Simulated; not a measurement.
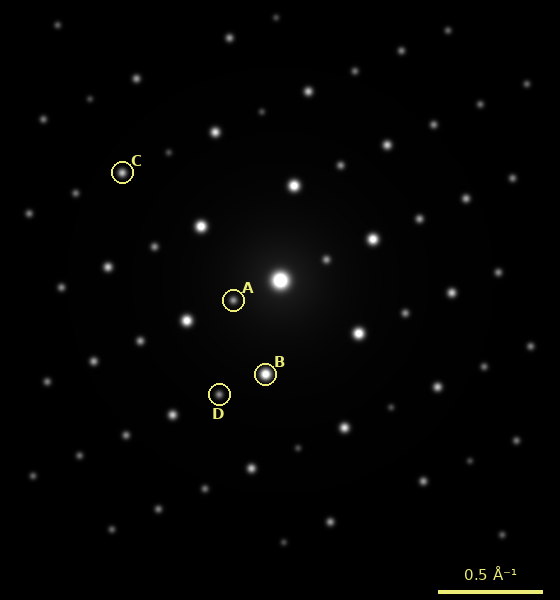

The pattern is a kinematic simulation for 80 kV electrons (no multiple scattering; isotropic B = 0.8 Å²). The zone axis points towards the electron source and the pattern is seen from the source side.

The sample is Zn, space group Cmcm (No. 63), a = 3.11 Å, b = 8.17 Å, c = 2.57 Å. Structure: the end point of a relaxation with DFT PBE, scalar-relativistic, plane waves, PAW; the starting structure was generated, so it need not be a known form of this composition.

```
Zn
1.0
     3.11126    0.00000    0.00000
     0.00000    8.16745    0.00000
     0.00000    0.00000    2.57187
Zn
4
Direct
  0.00000 0.13882 0.75000
  0.50000 0.36118 0.25000
  0.50000 0.63882 0.75000
  0.00000 0.86118 0.25000
```

Spot A is indexed 0 -2 0 and spot B 0 -2 -1.

> Index the other marked spots.

C = 4A − 2B = 0 -4 2 (d = 1.088 Å). D = A + B = 0 -4 -1 (d = 1.599 Å).

> Give [uvw].

The cross product of A and B is parallel to [100]; every spot obeys hu + kv + lw = 0.

> What are the spacings of A and B and the angle between them?

d(A) = 4.084 Å, d(B) = 2.176 Å, and the angle is 57.8°.

The PBE cell relaxation behind this (2 atoms in its input) took 5 min of wall time on one thread (processor not recorded). The program was a development build.
